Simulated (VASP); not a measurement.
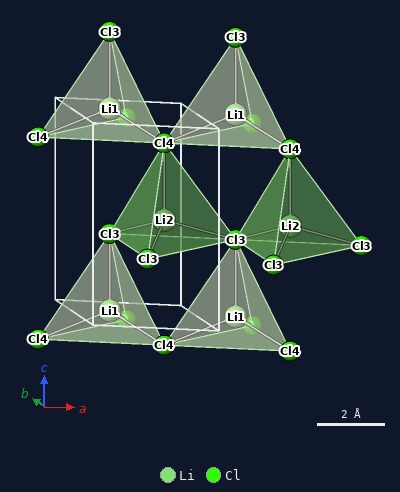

**Figure 1.** The input geometry of run A (polyhedral view of the cell of the calculation, repeated 2 × 1 × 1, seen slightly off an axis; polyhedra are completed across the faces of the cell; atoms are numbered from 1 in the order of the input). An atom can appear more than once, as a periodic image.

# LiCl: a changed input and its effect

System: LiCl (P6₃mc, 4 atoms in the cell).
Method of run A: DFT, plane waves, PAW, settings varied from a PBE run (VASP 6.6.1).

The structure was built on a prototype by a generator. The geometry comes from this level: r2SCAN (a point of a series of strains). 

## INCAR, run A
```
ENCUT = 520.000000
SIGMA = 0.020000
EDIFF = 1.00e-07
GGA = PE
PREC = Accurate
IBRION = -1
ISIF = 2
ISMEAR = -1
NBANDS = 18
NELM = 120
NSW = 0
LASPH = .TRUE.
LCHARG = .FALSE.
LWAVE = .FALSE.
LREAL = .FALSE.
ALGO = Fast
```

## KPOINTS, run A
```
KPOINTS created by Atomic Simulation Environment
0
Gamma
12 12 4
0 0 0
```

## POSCAR, run A
```
Li Cl
 1.0000000000000000
     3.8941840841100865    0.0000000000286279   -0.0000000000000000
    -1.9470920420798359    3.3724623438380581    0.0000000000000000
    -0.0000000000000000   -0.0000000000000000    6.2244574210738799
 Li  Cl
   2   2
Cartesian
 -0.0000000000165285  2.2483082292349144 -0.0194643248504133
  1.9470920420467788  1.1241541146317715  3.0927643856865266
 -0.0000000000165285  2.2483082292349144  2.3536358577531180
  1.9470920420467788  1.1241541146317715  5.4658645682900575
```

Command:
```bash
mpirun -np 1 vasp_std
```

Hardware: 1 CPU thread, shared host.

## OSZICAR and lines of OUTCAR (run A)
```
N       E                     dE             d eps       ncg     rms          rms(c)
DAV:   1     0.132595927462E+03    0.13260E+03   -0.88450E+03  2052   0.107E+03
DAV:   2     0.176186702297E+00   -0.13242E+03   -0.12760E+03  2532   0.237E+02
DAV:   3    -0.146147238885E+02   -0.14791E+02   -0.14725E+02  3546   0.676E+01
DAV:   4    -0.150665906762E+02   -0.45187E+00   -0.45001E+00  3026   0.134E+01
DAV:   5    -0.150928067759E+02   -0.26216E-01   -0.26209E-01  3202   0.264E+00    0.327E+00
RMM:   6    -0.148371675644E+02    0.25564E+00   -0.39773E-01  2535   0.275E+00    0.234E+00
RMM:   7    -0.148467592667E+02   -0.95917E-02   -0.25006E-01  2855   0.220E+00    0.144E+00
RMM:   8    -0.148673857439E+02   -0.20626E-01   -0.16313E-02  2889   0.933E-01    0.430E-01
RMM:   9    -0.148667696734E+02    0.61607E-03   -0.62165E-03  3426   0.438E-01    0.202E-01
RMM:  10    -0.148675496176E+02   -0.77994E-03   -0.33266E-03  3137   0.332E-01    0.161E-01
RMM:  11    -0.148676980065E+02   -0.14839E-03   -0.12594E-03  3500   0.192E-01    0.466E-02
RMM:  12    -0.148677629655E+02   -0.64959E-04   -0.54297E-04  3595   0.119E-01    0.161E-02
RMM:  13    -0.148677926129E+02   -0.29647E-04   -0.19402E-04  3753   0.694E-02    0.165E-02
RMM:  14    -0.148678118592E+02   -0.19246E-04   -0.88219E-05  3547   0.445E-02    0.302E-02
RMM:  15    -0.148678011233E+02    0.10736E-04   -0.40755E-05  3257   0.387E-02    0.720E-03
RMM:  16    -0.148677985286E+02    0.25947E-05   -0.20696E-05  3333   0.269E-02    0.714E-03
RMM:  17    -0.148677994178E+02   -0.88924E-06   -0.11091E-05  3634   0.177E-02    0.730E-03
RMM:  18    -0.148678008818E+02   -0.14640E-05   -0.34406E-06  3245   0.103E-02    0.495E-03
RMM:  19    -0.148678031136E+02   -0.22318E-05   -0.19605E-06  3146   0.789E-03    0.107E-03
RMM:  20    -0.148678041323E+02   -0.10186E-05   -0.91826E-07  3069   0.538E-03    0.916E-04
RMM:  21    -0.148678041921E+02   -0.59813E-07   -0.32142E-07  2767   0.352E-03
   1 F= -.14867804E+02 E0= -.14867804E+02  d E =-.152215E-12
[... from OUTCAR:]
   NELECT =      20.0000    total number of electrons
 E-fermi :  -0.6030
  free  energy   TOTEN  =       -14.8678041921 eV
  energy  without entropy=      -14.8678041921  energy(sigma->0) =      -14.86780419
```

The input of run B differs as follows (lines with − go, lines with + come):
```diff
-NELM = 120
-ALGO = Fast
+BMIX = 3.0
+NELECT = 20.1
+NELM = 80
-12 12 4
+15 15 5
```

What does this change do to the results?

The total energies belong to different systems, so their difference says nothing on which is more stable or more accurate. The pressure goes from 0.60 to 2.44 GPa. A charged cell is computed with a uniform neutralising background, so its energy and pressure depend on the cell and aren't those of a real crystal. The SCF takes 18 iterations against 21. The irreducible k-points go from 57 to 81.

## OSZICAR and lines of OUTCAR (run B)
```
N       E                     dE             d eps       ncg     rms          rms(c)
DAV:   1     0.132371183008E+03    0.13237E+03   -0.88665E+03  2916   0.107E+03
DAV:   2     0.782914526500E+00   -0.13159E+03   -0.12715E+03  3572   0.236E+02
DAV:   3    -0.140950631243E+02   -0.14878E+02   -0.14807E+02  5020   0.681E+01
DAV:   4    -0.145902323077E+02   -0.49517E+00   -0.49310E+00  4324   0.138E+01
DAV:   5    -0.146195817995E+02   -0.29349E-01   -0.29332E-01  4536   0.278E+00    0.407E+00
DAV:   6    -0.144225734787E+02    0.19701E+00   -0.98897E-02  3862   0.158E+00    0.281E+00
DAV:   7    -0.142927610018E+02    0.12981E+00   -0.35567E-01  3220   0.278E+00    0.104E+00
DAV:   8    -0.143186066387E+02   -0.25846E-01   -0.52056E-02  4532   0.116E+00    0.520E-01
DAV:   9    -0.143315420679E+02   -0.12935E-01   -0.91814E-03  3300   0.574E-01    0.266E-01
DAV:  10    -0.143368599916E+02   -0.53179E-02   -0.86338E-03  3208   0.492E-01    0.131E-01
DAV:  11    -0.143391947231E+02   -0.23347E-02   -0.27890E-03  3168   0.268E-01    0.164E-01
DAV:  12    -0.143393350385E+02   -0.14032E-03   -0.23552E-04  3712   0.801E-02    0.879E-02
DAV:  13    -0.143393670062E+02   -0.31968E-04   -0.31269E-04  3112   0.906E-02    0.342E-02
DAV:  14    -0.143394110847E+02   -0.44078E-04   -0.64283E-05  3600   0.479E-02    0.154E-02
DAV:  15    -0.143394249546E+02   -0.13870E-04   -0.89997E-06  3552   0.193E-02    0.474E-03
DAV:  16    -0.143394242544E+02    0.70015E-06   -0.36019E-06  3446   0.105E-02    0.450E-03
DAV:  17    -0.143394270651E+02   -0.28107E-05   -0.22659E-06  3100   0.888E-03    0.155E-03
DAV:  18    -0.143394271015E+02   -0.36394E-07   -0.96862E-08  3722   0.194E-03
   1 F= -.14339427E+02 E0= -.14339181E+02  d E =-.491221E-03
[... from OUTCAR:]
   NELECT =      20.1000    total number of electrons
 E-fermi :   5.4461
  free  energy   TOTEN  =       -14.3394271015 eV
  energy  without entropy=      -14.3389358803  energy(sigma->0) =      -14.33918149
```

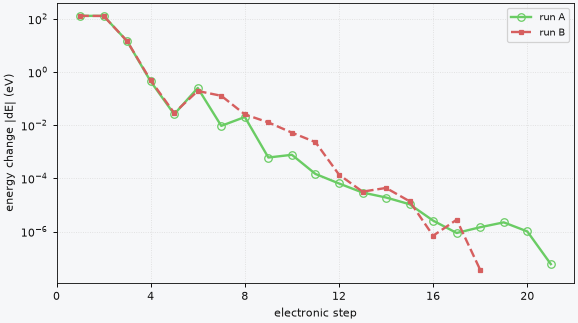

**Figure 2.** Convergence of the two runs: energy change |dE| against the electronic step. Run A takes 21 steps in all, and run B takes 18.

## The two runs side by side

```tsv
quantity	run A	run B
outcome	converged	converged
free energy per atom (eV)	−3.7170	−3.5849
gap on the mesh (eV)	6.03	–
pressure (GPa)	0.60	2.44
largest force (eV/Å)	0.001	0.001
SCF iterations	21	18
irreducible k-points	57	81
```

For run B: These settings are looser than, or depart from, a standard set-up, so the numbers are not reference values for this system. The cell is charged and computed with a neutralising background, so its energy and pressure depend on the cell and aren't those of a real crystal.

Of two timed runs behind this (inputs of 4 atoms), the shorter needed 1.9 min of wall time and the longer 2 min, on one MPI rank of Intel Xeon Platinum 8488C. The machines were shared with other jobs.
